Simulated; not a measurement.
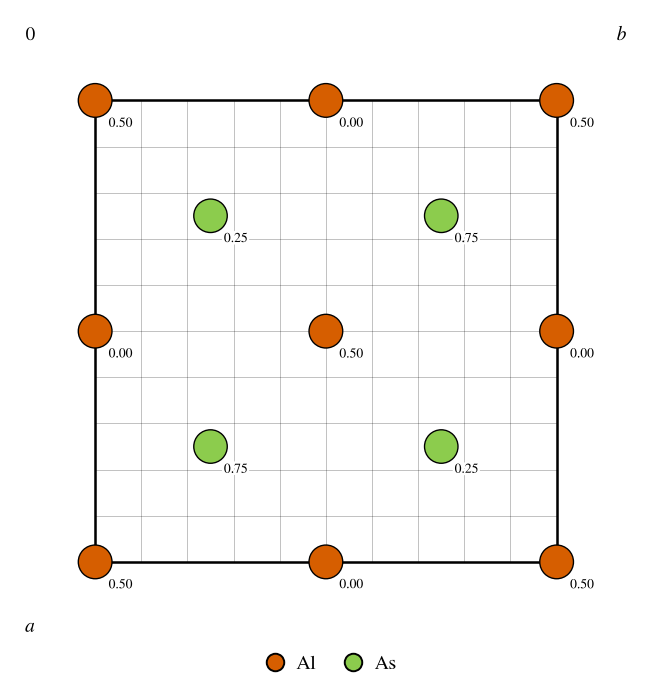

Plan of a unit cell projected along c (a down the page, b across); the numbers are heights as fractions of c, and atoms on the cell's edges are repeated. The grid marks tenths of a and b. Source: coordinates from a relaxation with DFT PBE, scalar-relativistic, plane waves, PAW; the starting structure was generated, so it need not be a known form of this composition. The drawing is computed from the coordinates (standard cell, symmetry found to 0.002 Å).

a = 5.728 Å, b = 5.728 Å, c = 5.728 Å, α = 90.00°, β = 90.00°, γ = 90.00°.

What does the cell contain?

Answer. 4 Al, 4 As: AlAs, Z = 4.

Which space group?

Answer. F-43m, No. 216, face-centred cubic.

Give the fractional coordinates of all atoms, to two places.

Answer.
```
atom     x     y     z
  Al  0.50  0.50  0.50
  As  0.75  0.25  0.75
  Al  0.50  0.00  0.00
  As  0.75  0.75  0.25
  Al  0.00  0.50  0.00
  As  0.25  0.25  0.25
  Al  0.00  0.00  0.50
  As  0.25  0.75  0.75
```

A run of the PBE cell relaxation behind this (6 atoms in its input) took 53 s of wall time on one thread of Intel Xeon Platinum 8488C (Sapphire Rapids), with a peak memory of 0.49 GiB. The host was shared with other jobs. The program was a development build.
